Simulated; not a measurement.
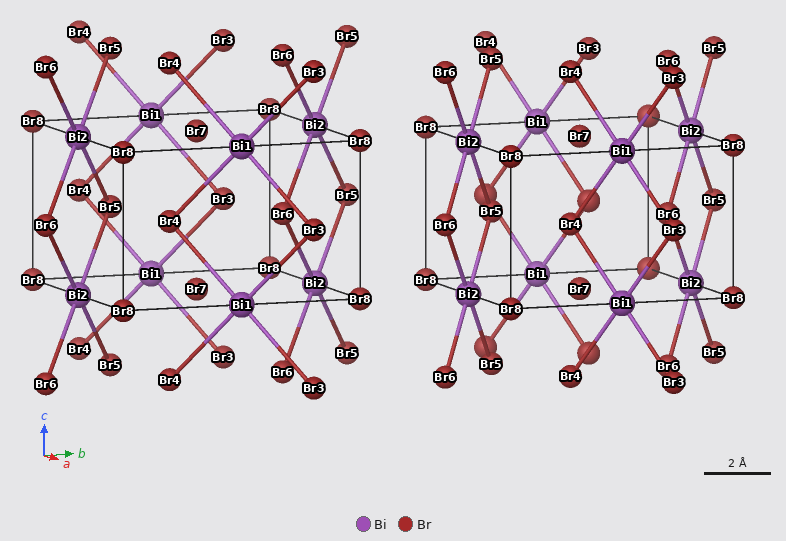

Two geometries of a crystal of BiBr$_{3}$ (a generated structure, set up in P4/mbm) (coarse preliminary run), drawn at one scale. One is the start of a relaxation, the other its converged end. A ball-and-stick model of the cell of the calculation, seen slightly off an axis.

Level of theory: DFT PBE, scalar-relativistic, plane waves, PAW. Settings: plane-wave cutoff 420 eV; k-point mesh 2 × 2 × 4; occupations gaussian; smearing width 0.1 eV; no spin polarisation; cell and atoms relaxed; force threshold 0.04 eV/Å; at most 70 steps.

> Which geometry has the lower energy?

The right one is the relaxed one. The largest moves relative to the cell, 0.54 Å, are those of Br3, Br4, Br5 and Br6. Br4 goes along [1 1 0]. Bi stays in place. The volume changes by −15.0 %, with a = b 7.750 → 7.283 Å (−6.0 %), c 4.882 → 4.700 Å (−3.7 %). Among the contacts that change: Bi1–Br3 3.433 → 2.917 Å. The space group stays P4/mbm (No. 127). After 5 accepted moves (6 points after the start) the energy has fallen by 415 meV per atom. Largest force component: 0.85 eV/Å at the start, 0.00071 eV/Å at the end. The pressure goes from −5.67 to 0.00 GPa. At 1 point the geometry stayed and the basis and grid were re-selected for the new cell (energy shift of 0.6 meV per atom at most each time). Cost: 54 s on 1 thread of Arm Neoverse V2, with other jobs on the host, peak memory 0.5 GiB.

Limits of the set-up: the k-point mesh may be coarse for a cell with partly filled bands.
